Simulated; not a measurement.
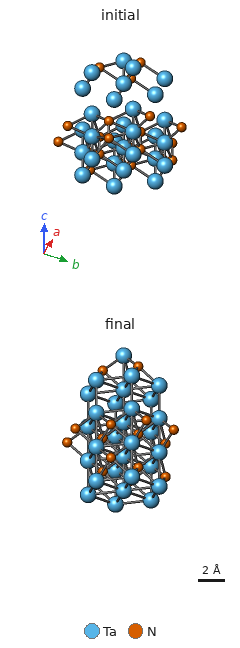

The structure of solid Ta₃N₂ (a generated structure, set up in P-6m2) (coarse preliminary run) before (top) and after (bottom) a relaxation, at one scale.

The picture is a ball-and-stick view of the atoms within 5.8 Å of the atom that moves most (axes of the cell of the calculation), seen from a free direction.

These are results of DFT PBE, scalar-relativistic, plane waves, PAW, not measurements. Settings: plane-wave cutoff 420 eV; k-point mesh 6 × 6 × 4; occupations gaussian; smearing width 0.1 eV; no spin polarisation; cell and atoms relaxed; force threshold 0.04 eV/Å; at most 70 steps.

Describe what moved and what it gained.

Answer. The largest moves relative to the cell, 0.65 Å, are those of Ta atoms. Largest moves by element: Ta 0.65 Å, N 0.56 Å. Cell: a = b 3.403 → 2.940 Å (−13.6 %), c 7.399 → 8.615 Å (+16.4 %). Volume −13.0 %. Among the contacts that change: N–N 1.472 → 2.842 Å, Ta–Ta 1.934 → 2.905 Å, Ta–Ta 3.531 → 2.804 Å, Ta–Ta 3.403 → 2.940 Å. New near contacts form: Ta–Ta (3.53 → 2.80 Å). Among the angles between lasting bonds that change: Ta–N–Ta 108.4° → 83.2°, N–Ta–N 95.4° → 81.4°, Ta–N–Ta 95.4° → 81.4°. The space group stays P-6m2 (No. 187). After 9 accepted moves (11 points after the start) the energy has fallen by 4093 meV per atom. Largest force component: 23 eV/Å at the start, 0.012 eV/Å at the end. The pressure goes from 78.08 to −0.09 GPa. At 2 points the geometry stayed and the basis and grid were re-selected for the new cell (energy shift of 6.6 meV per atom at most each time).

Timing: the PBE cell relaxation behind this (5 atoms in its input) took 1.7 min on one thread of Arm Neoverse N1, with a peak memory of 0.32 GiB. The command was `dft run input.yaml --threads 1 --pin off --max-ram 2560MiB --backend cpu --events-out ev --progress --plain --runs-dir out`. The host was shared with other jobs. The program was a development build.
